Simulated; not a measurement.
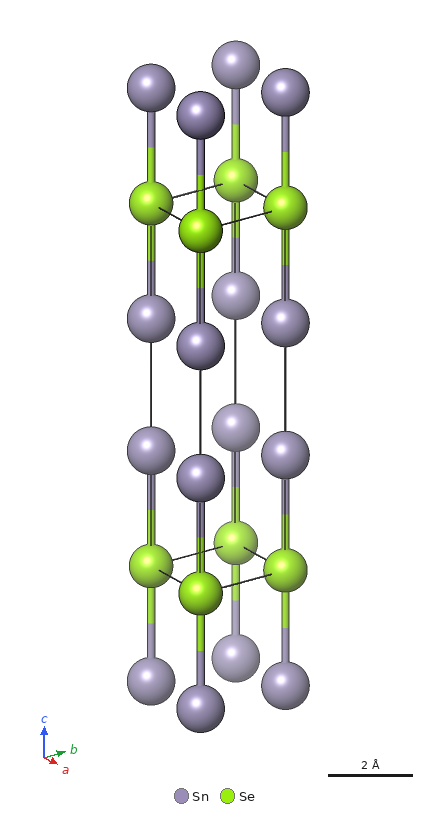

View slightly off an axis, drawn as a ball-and-stick model. One conventional unit cell is framed, with atoms on its boundary repeated. Finite groups of bonded atoms are drawn whole. Cell: a = 3.25 Å, b = 3.25 Å, c = 8.88 Å, α = 90.00°, β = 90.00°, γ = 120.00°.

Provenance: a random cell made by a generator, so it need not be a real form of the compound. Earlier steps of the study may have refined or changed the cell and positions. It was run through an electronic-structure code as a DFT input.

> Explain the picture.

The material is Sn2Se. It is primitive hexagonal, space group P6/mmm (No. 191). Content of the cell: 2 Sn, 1 Se (Z = 1). The neighbours of Sn is one Se at about 2.8 Å. The coordination shell of Se holds two Sn in a linear arrangement at about 2.8 Å. The bonds build separate Sn2Se groups.

Setup: unnamed code, DFT PBE, scalar-relativistic, plane waves, PAW; E_cut = 420 eV, an 18×18×6 sampling of the Brillouin zone, Gaussian smearing of 0.1 eV, no spin polarisation.

> Does it come out as a metal, or with a gap?

No gap: in this calculation bands cross the Fermi level.

> What charge does Bader's analysis assign to each element?

Sn +0.18 e; Se -0.36 e.

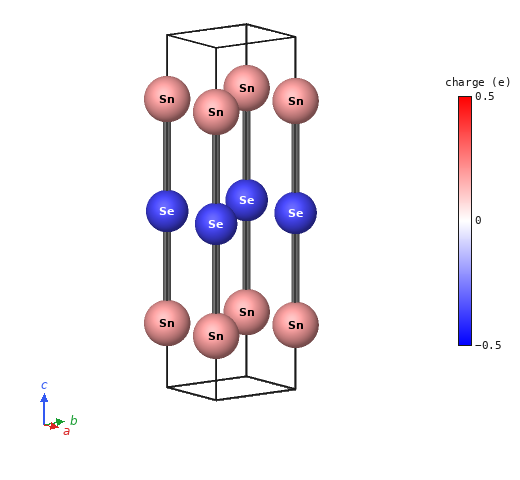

The atoms coloured by those charges. The run's cell of 3 atoms is drawn, so axes and origin can differ from the first picture.

> Has the structure come to rest?

Yes. All forces vanish to within 0.01 eV/Å. The pressure is 0.0 GPa, close to zero.

The PBE single point behind this (3 atoms in its input) took 27 s of wall time on one thread of Intel Xeon 6975P-C (Granite Rapids), with a peak memory of 0.67 GiB. Command: `dft run input.yaml --threads 1 --pin off --max-ram 2560MiB --backend cpu --events-out ev --progress --plain --runs-dir out`. The host was shared with other jobs. The program was a development build.
